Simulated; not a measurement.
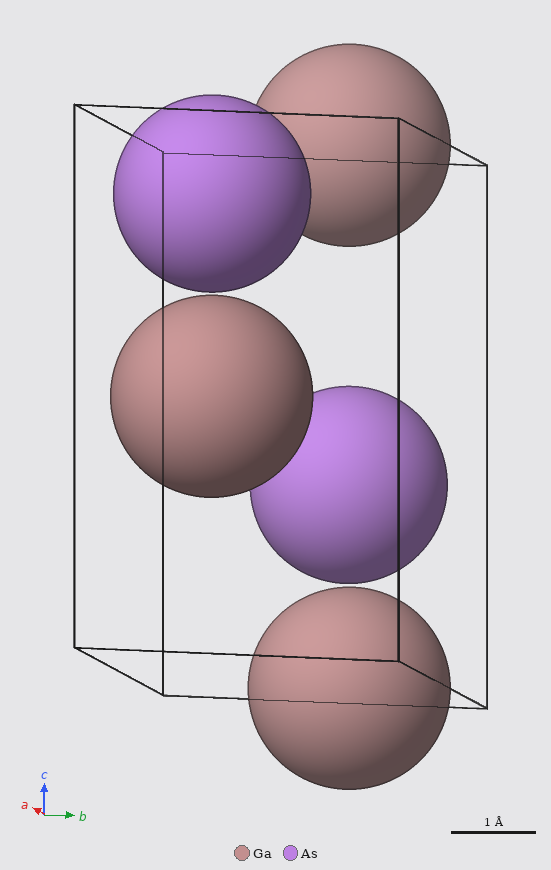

Space-filling drawing of the structure, looking from a general direction. The wireframe shows the unit cell.

GaAs, a = 3.99 Å, b = 4.04 Å, c = 6.58 Å, α = 90.00°, β = 90.00°, γ = 121.07°.

Setup: unnamed code, DFT, HSE06, plane waves, PAW; 420 eV cutoff, k-points on a 6×6×4 grid, no spin polarisation.

**What is the band gap, if any?**

A semiconductor at this level, with a gap of 1.27 eV, direct.

**What is the pressure at this volume?**

The computed pressure is 0.6 GPa (compressed: it would expand). The stress isn't hydrostatic: its largest component is 1.2 GPa in size.

Its origin is a structure type filled with these elements by a generator (whether the compound takes this form wasn't checked). The cell was then strained or its atoms displaced on purpose. It was the input of a calculation with the program.

Cost: the HSE06 single point behind this (4 atoms in its input) took 2.9 min of wall time on 4 threads of Arm Neoverse V1, with a peak memory of 4 GiB. The host was shared, and the program was a development build.
